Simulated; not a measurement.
# Mending a single-point calculation on Na₃Sb

System: Na₃Sb (4 atoms in the cell).
Method of run 1: DFT, PBE, plane waves, PAW, no spin polarisation.

The structure was built on a prototype by a generator. Some settings of this run were made unusual or wrong on purpose. The geometry comes from this level: r2SCAN. Text and figures count atoms from 1; the logs count them from 0 in places.

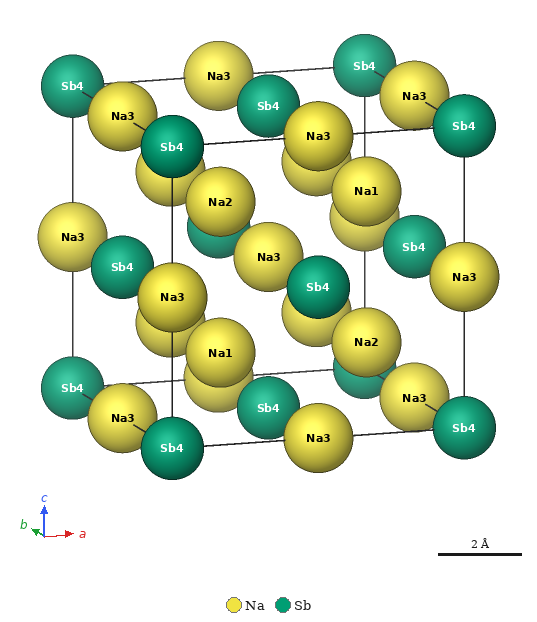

Figure 1. The structure (spheres-only view of the cell 4 times as large as that of the calculation, set on its symmetry axes, seen slightly off an axis; atoms are numbered from 1 in the order of the input).

## The input, run 1
```yaml
crystal:
  lattice:
    - [0.0, 3.7308466642, 3.7308466642]
    - [3.7308466642, 0.0, 3.7308466642]
    - [3.7308466642, 3.7308466642, 0.0]
  atoms:
    - { symbol: Na, position: [0.25, 0.25, 0.25] }
    - { symbol: Na, position: [0.75, 0.75, 0.75] }
    - { symbol: Na, position: [0.5, 0.5, 0.5] }
    - { symbol: Sb, position: [0.0, 0.0, 0.0] }
kpoints:
  mp_grid: { grid: [2, 4, 6] }
hamiltonian:
  xc: pbe
scf:
  occupations: { method: fixed }
  n_extra_bands: 5
output:
  forces: true
  stress: true
  eigenvalues: true
```

Launched with:
```bash
dft run input.yaml --threads 4 --pin off --max-ram 3686MiB --backend cpu --events-out ev --progress --plain --runs-dir out
```

Hardware: 4 threads of Arm Neoverse V1, 24 GiB of memory available, shared host.

## Output, shortened to warnings, some set-up lines, iterations and results (run 1)
```
Warning: crystal.symmetry: narrowed to the stabiliser of the k-point mesh — unitary ops 48 → 4; excluded 44 operations that carry a point of the 2×4×6 mesh (shift [0, 0, 0]) off the mesh (the run samples exactly the mesh kpoints.mp_grid names, as under crystal.symmetry.detect: false, and its converged state has the mesh's symmetry, not the crystal's; ε∞, the Born charges and the force constants …
Basis set: ecut = 420 eV, 2085 PW (Γ), exchange–correlation on 72×72×72 points (8 copies of the dense FFT grid, shifted against one another)
Symmetry: 4 space group operations
k-points: 21 of 48
Initial density: superposition of atomic densities (neutral atoms: chi_scale 0, normalization atom), corrected by the library's trained network
[...]
SCF iter   1: F=—  HF=-10945.243354 eV  |F-HF|=—  |Δ(HF+E_count)|=         —  Δρ=2.09e-3  dr2=1.17e-2  ethr=1.77e-3  ⟨swp⟩=5.0  Hψ=1928  notcnv=0  defer=52
SCF iter   2: F=—  HF=-10945.238997 eV  |F-HF|=—  |Δ(HF+E_count)|=   4.36e-3  Δρ=1.01e-3  dr2=1.80e-3  ethr=2.79e-5  ⟨swp⟩=3.1  Hψ=939  notcnv=0  defer=58
SCF iter   3: F=—  HF=-10945.238862 eV  |F-HF|=—  |Δ(HF+E_count)|=   1.35e-4  Δρ=3.91e-4  dr2=2.80e-4  ethr=4.28e-6  ⟨swp⟩=2.5  Hψ=944  notcnv=0  defer=59
SCF iter   4: F=—  HF=-10945.238897 eV  |F-HF|=—  |Δ(HF+E_count)|=   3.53e-5  Δρ=6.23e-5  dr2=3.28e-6  ethr=6.67e-7  ⟨swp⟩=2.0  Hψ=642  notcnv=0  defer=62
SCF iter   5: F=—  HF=-10945.238931 eV  |F-HF|=—  |Δ(HF+E_count)|=   3.37e-5  Δρ=1.95e-5  dr2=2.41e-7  ethr=7.80e-9  ⟨swp⟩=2.0  Hψ=945  notcnv=0  defer=22
SCF iter   6: F=-10945.238931 eV  HF=-10945.238931 eV  |F-HF|=9.46e-9  |Δ(HF+E_count)|=   3.86e-8  Δρ=4.13e-6  dr2=1.43e-8  ethr=2.38e-10  ⟨swp⟩=10.8  Hψ=3035  notcnv=0
SCF 1 converged in 6 iterations: F = -10945.238931 eV  dr2 = 1.43e-8
SCF converged after 6 iterations
Free energy (F): -10945.238931 eV
Harris-Foulkes:  -10945.238931 eV  (|F-HF|=9.46e-9)
Internal energy: -10945.238931 eV  (E = F + TS)
E sigma→0 (E₀):  -10945.238931 eV
Fermi energy:    4.766966 eV
--- Per-component energies (eV) ---
  E_band       = -845.755423
  E_kinetic    = 570.501541
  E_local      = -5557.179434  (includes V_loc(G=0)·N_el)
  E_nonlocal   = 708.724323
  E_hartree    = 2148.144225
  E_xc         = -255.941560
  E_vxc        = -247.399326  (∫ρ·V_xc dr)
  E_paw        = -5366.278032  (= ΣΔE_a)
  E_vpaw       = -616.693644  (= ΣTr[D̂ρ^β])
  E_aug_tail   = -0.000085  (compensation charges beyond the density's cutoff)
  E_ewald      = -3193.209909
  E_smearing   = -0.000000  (= −TS)
  E_closure    = -0.000000  (closes the sum)
  Σ components = -10945.238931   (vs F -10945.238931, Δ=0.00e0)
--- Forces (eV/Å), atoms counted from 1 ---
  atom   1  Na     0.00356168    -0.00069292     0.00069292
  atom   2  Na    -0.00356168     0.00069292    -0.00069292
  atom   3  Na     0.00000000     0.00000000     0.00000000
  atom   4  Sb     0.00000000     0.00000000     0.00000000
  max |Σ_I F_I| component: 0.00e0 eV/Å
--- Stress (GPa, compression-positive) ---
        0.162121      -0.053188       0.053188
       -0.053188       1.107054       0.613008
        0.053188       0.613008       1.107054
  P = ⅓ Tr σ = 0.7921 GPa (7.921 kbar)
```

Question: Diagnose this run and give a change of the input that cures it.

Answer: Some settings of this run were drawn to be unusual or wrong. It converged; results that depend on the unusual settings are not reference values. The program warns: the k-point mesh lowers the symmetry that the run can use.

A run of the same system that converges differs from this input as follows (lines with − go, lines with + come):
```diff
-  mp_grid: { grid: [2, 4, 6] }
+  mp_grid: { grid: [4, 4, 4] }
```

## Output, shortened to warnings, some set-up lines, iterations and results (run 2)
```
Basis set: ecut = 420 eV, 2085 PW (Γ), exchange–correlation on 72×72×72 points (8 copies of the dense FFT grid, shifted against one another)
Symmetry: 48 space group operations
k-points: 8 of 64
Initial density: superposition of atomic densities (neutral atoms: chi_scale 0, normalization atom), corrected by the library's trained network
[...]
SCF iter   1: F=—  HF=-10945.370292 eV  |F-HF|=—  |Δ(HF+E_count)|=         —  Δρ=9.37e-4  dr2=3.18e-3  ethr=1.77e-3  ⟨swp⟩=5.0  Hψ=739  notcnv=0  defer=20
SCF iter   2: F=—  HF=-10945.367315 eV  |F-HF|=—  |Δ(HF+E_count)|=   2.98e-3  Δρ=5.34e-4  dr2=5.56e-4  ethr=7.56e-6  ⟨swp⟩=2.5  Hψ=442  notcnv=0  defer=22
SCF iter   3: F=—  HF=-10945.367169 eV  |F-HF|=—  |Δ(HF+E_count)|=   1.45e-4  Δρ=1.78e-4  dr2=6.82e-5  ethr=1.32e-6  ⟨swp⟩=2.0  Hψ=364  notcnv=0  defer=20
SCF iter   4: F=—  HF=-10945.367200 eV  |F-HF|=—  |Δ(HF+E_count)|=   3.13e-5  Δρ=4.32e-5  dr2=1.15e-6  ethr=1.62e-7  ⟨swp⟩=2.0  Hψ=224  notcnv=0  defer=10
SCF iter   5: F=-10945.367201 eV  HF=-10945.367201 eV  |F-HF|=7.31e-8  |Δ(HF+E_count)|=   2.95e-7  Δρ=1.15e-5  dr2=8.32e-8  ethr=2.74e-9  ⟨swp⟩=2.0  Hψ=360  notcnv=0  defer=12
SCF iter   6: F=-10945.367201 eV  HF=-10945.367201 eV  |F-HF|=1.20e-9  |Δ(HF+E_count)|=   8.77e-8  Δρ=3.72e-6  dr2=1.28e-8  ethr=1.98e-10  ⟨swp⟩=8.5  Hψ=1078  notcnv=0
SCF 1 converged in 6 iterations: F = -10945.367201 eV  dr2 = 1.28e-8
SCF converged after 6 iterations
Free energy (F): -10945.367201 eV
Harris-Foulkes:  -10945.367201 eV  (|F-HF|=1.20e-9)
Internal energy: -10945.367201 eV  (E = F + TS)
E sigma→0 (E₀):  -10945.367201 eV
Fermi energy:    4.738565 eV
--- Per-component energies (eV) ---
  E_band       = -846.107861
  E_kinetic    = 570.285916
  E_local      = -5556.861872  (includes V_loc(G=0)·N_el)
  E_nonlocal   = 708.681984
  E_hartree    = 2147.833959
  E_xc         = -255.899595
  E_vxc        = -247.340307  (∫ρ·V_xc dr)
  E_paw        = -5366.197600  (= ΣΔE_a)
  E_vpaw       = -616.545850  (= ΣTr[D̂ρ^β])
  E_aug_tail   = -0.000085  (compensation charges beyond the density's cutoff)
  E_ewald      = -3193.209909
  E_smearing   = -0.000000  (= −TS)
  E_closure    = -0.000000  (closes the sum)
  Σ components = -10945.367201   (vs F -10945.367201, Δ=0.00e0)
--- Forces (eV/Å), atoms counted from 1 ---
  atom   1  Na     0.00000000     0.00000000    -0.00000000
  atom   2  Na     0.00000000    -0.00000000    -0.00000000
  atom   3  Na     0.00000000    -0.00000000    -0.00000000
  atom   4  Sb    -0.00000000    -0.00000000     0.00000000
  max |Σ_I F_I| component: 6.94e-18 eV/Å
--- Stress (GPa, compression-positive) ---
        0.671238       0.000000       0.000000
        0.000000       0.671238      -0.000000
        0.000000      -0.000000       0.671238
  P = ⅓ Tr σ = 0.6712 GPa (6.712 kbar)
```

## The two runs side by side

| quantity | run 1 | run 2 |
| --- | --- | --- |
| outcome | converged | converged |
| free energy per atom (eV) | −2736.3097 | −2736.3418 |
| gap on the mesh (eV) | 0.46 | 0.48 |
| pressure (GPa) | 0.79 | 0.67 |
| largest force (eV/Å) | 0.004 | 0.000 |
| SCF iterations | 6 | 6 |
| irreducible k-points | 21 | 8 |
| plane waves at Γ | 2085 | 2085 |

The free energy of run 2 is 32.1 meV per atom lower, which measures how much it depends on this numerical setting. The number of SCF iterations is the same. The irreducible k-points go from 21 to 8.

Run times: of two timed runs behind this (inputs of 4 atoms), the shorter took 0.49 s of wall time and the longer 0.91 s, on 4 threads of Arm Neoverse V1. For example: PBE single point, 0.49 s. The machines were shared, so the times are rough. The program was a development build.
